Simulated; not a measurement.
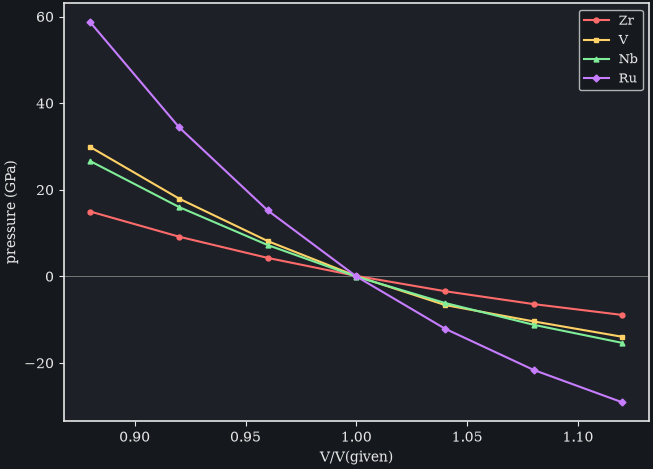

Plotted: pressure against V/V(given), with one curve for each element, for Nb, Ru, V and Zr (all in space group P6_3/mmc (No. 194)).

Computed with an electronic-structure code: plane-wave DFT, scalar-relativistic PAW made under PBE with cores redone for the functional, no dispersion; the given relaxed cell is scaled uniformly, energy at zero smearing counts from the unscaled cell, pressure at the given Fermi-Dirac smearing is positive in compression. Level: r2SCAN, spin-polarised.

- wave cutoff: 500 eV
- smearing width: 0.05 eV

Settings that differ: Zr: k mesh 18×18×10; V: k mesh 23×23×11; Nb: k mesh 21×21×10; Ru: k mesh 22×22×12; V(given) differs: Zr 23.49 Å³/atom, V 13.63 Å³/atom, Nb 18.57 Å³/atom, Ru 13.49 Å³/atom.

Q: For Zr: how does the pressure vary with V/V(given)?

A: It falls from 14.95 GPa at V/V(given) 0.88 to −8.93 GPa at 1.12, and changes sign near 1.00.

Q: For V: what does the pressure do across the range?

A: It falls from 29.85 GPa at V/V(given) 0.88 to −13.97 GPa at 1.12, and changes sign near 1.00.

The computed values:

Zr:
```
V/V(given)  pressure (GPa)
      0.88           14.95
      0.92            9.15
      0.96            4.25
      1.00            0.09
      1.04           -3.44
      1.08           -6.42
      1.12           -8.93
```

V:
```
V/V(given)  pressure (GPa)
      0.88           29.85
      0.92           17.95
      0.96            8.14
      1.00            0.05
      1.04           -6.63
      1.08          -10.42
      1.12          -13.97
```

Nb:
```
V/V(given)  pressure (GPa)
      0.88           26.59
      0.92           16.00
      0.96            7.22
      1.00           -0.08
      1.04           -6.16
      1.08          -11.20
      1.12          -15.38
```

Ru:
```
V/V(given)  pressure (GPa)
      0.88           58.64
      0.92           34.43
      0.96           15.22
      1.00           -0.03
      1.04          -12.10
      1.08          -21.63
      1.12          -29.11
```

Run times: 28 timed runs behind this (r2SCAN equation of state; inputs of 2 atoms) took 5.6 to 44 s of wall time each (median 16 s), on 2 to 4 threads of AMD EPYC 9R45 (Zen 5) or Intel Xeon 6975P-C (Granite Rapids), where recorded. Launch command of the longest: `dft run input.yaml --threads 2 --pin off --max-ram 6144MiB --backend cpu --events-out ev --progress --plain --runs-dir out`. Some hosts were shared, so the times are rough. The program was a development build.
